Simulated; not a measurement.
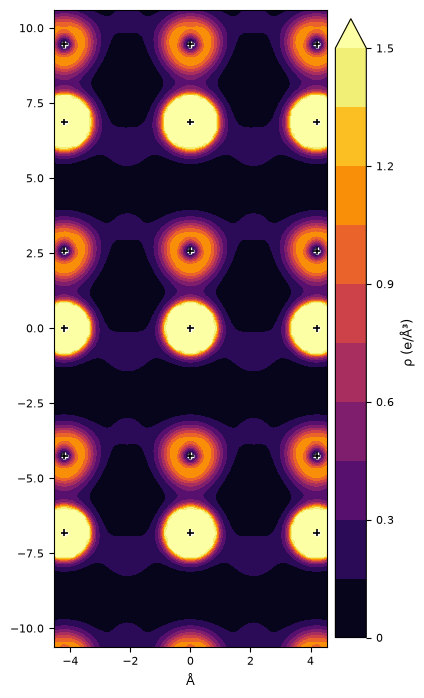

The valence pseudo-density on a plane through atoms (crosses mark nuclei in the plane).

Computed with an electronic-structure code, DFT PBE, scalar-relativistic, plane waves, PAW.

Candidates:
A. NbTe₄Mo, a = 3.62 Å, b = 3.62 Å, c = 14.77 Å, α = 90.00°, β = 90.00°, γ = 120.00°. Space group P-6m2; a structure generated by program, which may or may not match a known phase; computed without spin polarisation.
B. Cd₂HgTe₃, a = 4.69 Å, b = 4.69 Å, c = 19.87 Å, α = 90.00°, β = 90.00°, γ = 90.00°. Space group I-4m2; a structure generated by program, which may or may not match a known phase.
C. Cd₅HgS₆, a = 4.20 Å, b = 4.20 Å, c = 20.52 Å, α = 90.00°, β = 90.00°, γ = 120.00°. Space group P3m1; a structure generated by program, which may or may not match a known phase.

Q: Which system is this?

A: Candidate C: Cd₅HgS₆ on the (010) plane of the conventional cell, which holds Cd, Hg and S. Cd–S (2.57 Å): ρ is about 0.39 e/Å³ halfway. Hg–S (2.59 Å): the density is about 0.42 e/Å³ at the midpoint.

Wall times: PBE cell relaxation (2 runs, 6 to 12 atoms), 4.5 to 11 min each; PBE single point (6 atoms), 23 min. They ran on one thread of Intel Xeon at 2.5 GHz (Skylake/Cascade Lake). Each time covers all that its run computed. The hosts were shared, and the program was a development build.
